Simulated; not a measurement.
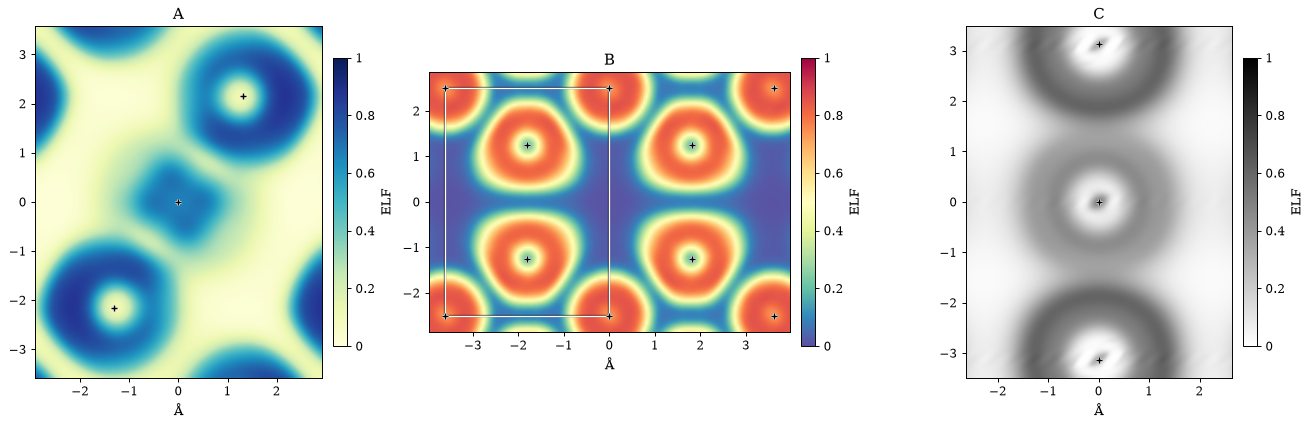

The ELF of 3 systems, each on a plane through atoms (crosses mark nuclei in the plane).

Computed with DFT, PBE, plane-wave PAW, default files, scalar-relativistic.

System 1: HfO₂, the (100) plane of the conventional cell. Space group I4/mmm; computed pressure about 3 GPa in this cell.

```
CELL_PARAMETERS angstrom
2.55750 -2.55750 0.00000
2.55750 2.55750 0.00000
0.00000 0.00000 5.01270
ATOMIC_POSITIONS crystal
Hf 0.00000 0.00000 0.00000
Hf 0.50000 0.50000 0.50000
O 0.00000 0.50000 0.25000
O 0.50000 0.00000 0.75000
O 0.50000 0.00000 0.25000
O 0.00000 0.50000 0.75000
```

System 2: PtSe₂, the (110) plane of the conventional cell. Space group P-3m1; computed pressure about 4 GPa in this cell.

```cif
data_structure
_symmetry_space_group_name_H-M 'P 1'
_symmetry_Int_Tables_number 1
_cell_length_a 3.7278
_cell_length_b 3.7278
_cell_length_c 5.1319
_cell_angle_alpha 90.000
_cell_angle_beta 90.000
_cell_angle_gamma 120.000
_cell_volume 61.76
loop_
_atom_site_label
_atom_site_type_symbol
_atom_site_fract_x
_atom_site_fract_y
_atom_site_fract_z
_atom_site_occupancy
Pt1 Pt 0.00000 0.00000 0.00000 1
Se1 Se 0.33333 0.66667 0.25596 1
Se2 Se 0.66667 0.33333 0.74404 1
```

System 3: BiTe, the (100) plane of the conventional cell. Space group I4/mmm; computed pressure about 2 GPa in this cell; computed without spin polarisation.

Q: Match each panel to its system.

A: Panel A is system 2, PtSe₂: the plane holds Pt and Se. Pt–Se (2.52 Å): the ELF is about 0.50 at the midpoint. Panel B is system 1, HfO₂: the plane holds Hf and O. Hf–O (2.20 Å): the ELF peaks at about 0.85 in the valence shell of O, 0.6 Å from its nucleus, and drops to about 0.15 between the two atoms: no shared electron pair shows on this line. Panel C is system 3, BiTe: the plane holds Bi and Te. Bi–Te (3.14 Å): the ELF peaks at about 0.60 in the valence shell of Te, 1.3 Å from its nucleus, and drops to about 0.35 between the two atoms.

Cost: 3 timed runs behind this (inputs of 2 to 3 atoms) took 5.7 to 33 s of wall time each, on one thread of Intel Xeon Platinum 8488C (Sapphire Rapids). Launch command: `dft run input.yaml --threads 1 --pin off --max-ram 3072MiB --backend cpu --events-out ev --progress --plain --runs-dir out`. The hosts were shared with other jobs. The program was a development build.
